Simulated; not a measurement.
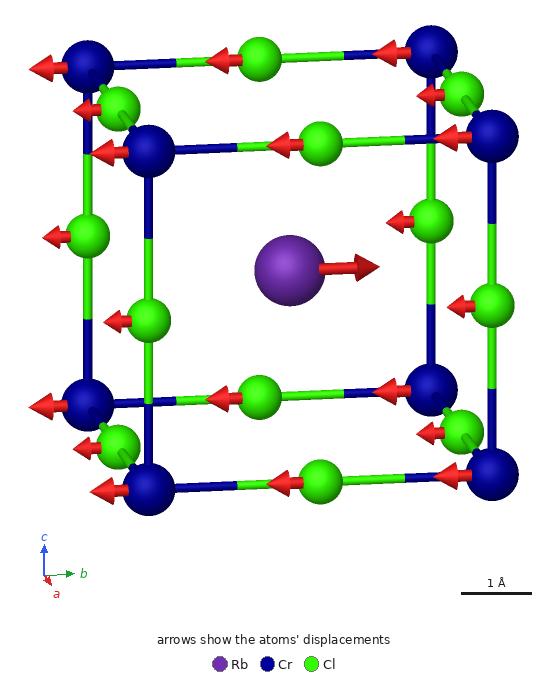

The lowest optical mode of crystalline RbCrCl3 (a generated structure), space group Pm-3m (No. 221), at the zone centre. Displacements are drawn as red arrows; their common scale and sign are arbitrary. The picture is a ball-and-stick view of the cell of the calculation, seen slightly off an axis. Only the shorter bonds are drawn.

Method: DFT PBE, scalar-relativistic, plane waves, PAW.

Input
```yaml
crystal:
  lattice:
    - [5.0127224245, 0.0, 0.0]
    - [0.0, 5.0127224245, 0.0]
    - [0.0, 0.0, 5.0127224245]
  atoms:
    - { symbol: Rb, position: [0.5, 0.5, 0.5] }
    - { symbol: Cr, position: [0.0, 0.0, 0.0], spin: 3.84 }
    - { symbol: Cl, position: [0.5, 0.0, 0.0] }
    - { symbol: Cl, position: [0.0, 0.5, 0.0] }
    - { symbol: Cl, position: [0.0, 0.0, 0.5] }
basis:
  ecutwfc: 420
kpoints:
  mp_grid: { grid: [8, 8, 8] }
hamiltonian:
  xc: pbe
scf:
  occupations: { method: gaussian, width: 0.2 }
output:
  eigenvalues: true
  populations: true
magnetization:
  spin_polarized: true
phonons:
  method: dfpt
  eigenvectors: true
```

Run as
```bash
dft run input.yaml --threads 4 --pin off --max-ram 8192MiB --backend cpu --events-out ev --progress --plain --runs-dir out
```

The frequencies depend somewhat on the k-mesh and the smearing.

### Is this crystal at a minimum with respect to the drawn distortion?

Yes: this softest mode has a real frequency, and so have all others here. That speaks for this wave vector alone: the rest of the zone isn't judged here. This is the T₁u mode (triply degenerate; one member of the set is drawn) at 65 cm⁻¹, the lowest optical level, infrared-active by symmetry. All motion is along b; the kinetic energy is shared as Rb 65 %, Cl 20 %, Cr 15 %. In this calculation the crystal has no gap, so free carriers would screen its infrared response.

Run time: the PBE phonon run behind this needed 33 s (wall time) on 4 threads of AMD EPYC 9R45 (Zen 5), with a peak memory of 2.5 GiB. The host was shared, so the time is rough. The program was a development build.
